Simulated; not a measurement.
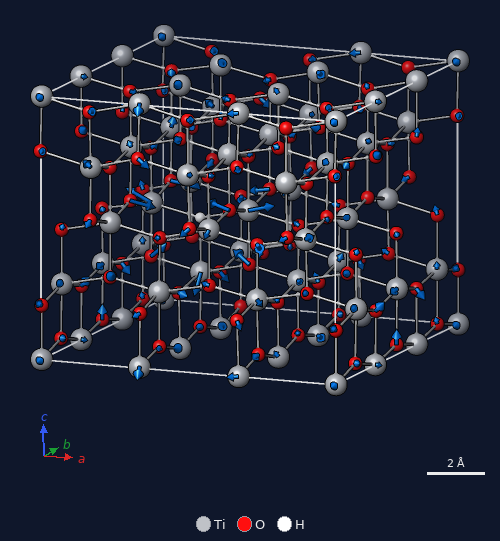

A relaxation of a defect cell of composition Ti36O71H (cell charge −1). The starting structure is drawn; blue arrows show the displacements, magnified 10 times.

A ball-and-stick model of the cell of the calculation, seen slightly off an axis.

Level of theory: DFT, PBEsol, PAW, plane waves. Set-up: plane-wave cutoff 420 eV; k-point mesh 1 × 1 × 1; mesh shifted by (0.25, 0.25, 0.25); collinear spin; atoms relaxed in a fixed cell; force threshold 0.03 eV/Å; at most 80 steps.

### Describe the change and its energy.

The energy falls by 1.545 eV per cell of the calculation in 6 geometry steps. Largest force component: 2.6 eV/Å at the start, 0.026 eV/Å at the end. A Ti atom moves most: 0.11 Å along [−3 −1 2]. Largest moves by element: Ti 0.11 Å, O 0.11 Å, H 0.02 Å. The cell doesn't change. Among the contacts that change: Ti–Ti 3.020 → 3.181 Å, O–Ti 1.973 → 1.850 Å, O–Ti 1.896 → 2.009 Å, O–Ti 2.009 → 1.904 Å. Bond angles that change, for instance: Ti–O–Ti 102.1° → 111.5°, O–Ti–O 154.4° → 145.5°, O–Ti–H 94.7° → 87.6°. The program noted that the starting moments weren't kept.

Limits of the set-up: the cell is charged, on a uniform background, and energies carry no finite-size correction.

The PBEsol relaxation behind this (108 atoms in its input) took 22 s (wall time) on one NVIDIA GB300 GPU, with 8 threads of Arm Neoverse V2. Launch command: `dft run in.yaml --threads 8 --pin off --max-ram 118750MiB --runs-dir r --events-out ev --progress --plain --backend cuda --devices 0,`. The host was shared with other jobs. The program was a development build.
